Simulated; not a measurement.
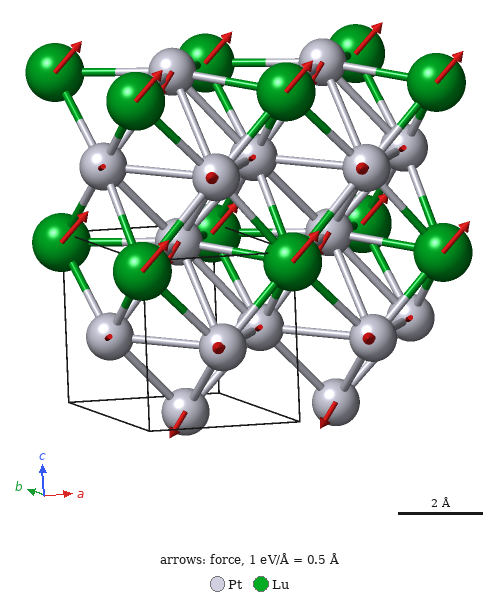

Starting geometry of solid LuPt$_{3}$ (a generated structure, set up in P1) with the computed forces as red arrows. Style: ball-and-stick. Shown: the cell of the calculation, repeated 2 × 1 × 2 with one cell outlined, slightly off an axis.

The start is a swapped structure.

Computed with DFT, PAW plane waves, r2SCAN.

Input file:
```yaml
crystal:
  lattice:
    - [4.03751674, -0.02940959, -0.05986522]
    - [-0.02940959, 4.16805168, 0.17292563]
    - [-0.05986522, 0.17292563, 4.10031328]
  atoms:
    - { symbol: Pt, position: [0.006198, 0.461358, 0.478182] }
    - { symbol: Pt, position: [0.528488, 0.038949, 0.457216] }
    - { symbol: Pt, position: [0.518476, 0.518293, 0.998126] }
    - { symbol: Lu, position: [0.99507, 0.001653, 0.940486] }
kpoints:
  mp_grid: { grid: [5, 4, 5], shift: [0.0, 0.5, 0.0] }
magnetization:
  spin_polarized: false
scf:
  occupations: { method: fermi_dirac }
  lower_state_search: "off"
hamiltonian:
  pseudopotentials: { kind: paw }
  xc: r2scan
basis:
  ecutwfc: 500
  fft_grid_basis: typed
relax:
  max_steps: 40
  cell: { p_target: 0.0 }
  f_tol: 0.03
output:
  forces: true
  stress: true
  eigenvalues: true
  bader: true
  populations: true
  elf: true
  write_potential: true
  volumetric_format: npy
  dos:
    e_range: [-12, 8]
    de: 0.05
    projected: { site_lists: { Lu: [Lu], Pt: [Pt] } }
  write_density: true
checkpoint:
  read: saved_state
```

Launched with:
```bash
dft run input.yaml --threads 2 --pin off --max-ram 3584MiB --backend cpu --events-out ev --progress --plain --runs-dir out
```

Q: What follows when this structure is relaxed?

A: It isn't relaxed: the largest force vector, on Pt1, is 2.97 eV/Å. The atoms end up moving mostly along the starting forces (cosine between the two patterns 0.92). The energy falls by 208 meV per atom in 4 accepted moves (5 points after the start). Largest force component: 2.7 eV/Å at the start, 0.00036 eV/Å at the end. Pressure: 1.65 GPa at the start and 0.00 GPa at the end. At 1 point the geometry stayed and the basis and grid were re-selected for the new cell (energy shift of 0.2 meV per atom at most each time). The atom that moves furthest relative to the cell is Pt1 (0.18 Å roughly along [0 3 −1]). By element the largest moves are Pt 0.18 Å, Lu 0.13 Å. The drawn cell changes as follows: a 4.038 → 4.051 Å (+0.3 %), b 4.172 → 4.059 Å (−2.7 %), c 4.104 → 4.052 Å (−1.3 %), α 85.2° → 90.0°, β 91.7° → 90.0°, γ 90.9° → 90.0°; the volume changes by −3.2 %. Some distances before and after: Pt1–Pt2 3.176 → 2.867 Å, Pt1–Lu4 2.583 → 2.868 Å, Pt1–Pt2 (another image) 2.598 → 2.867 Å, Pt2–Pt3 3.111 → 2.868 Å. The space group (tolerance 0.01 Å) goes from P1 (No. 1) to Pm-3m (No. 221). The run took 3.3 min on 2 threads of Arm Neoverse V1 (shared host), peak memory 0.58 GiB.

Limits of the set-up: the k-point mesh may be coarse for a cell with partly filled bands.
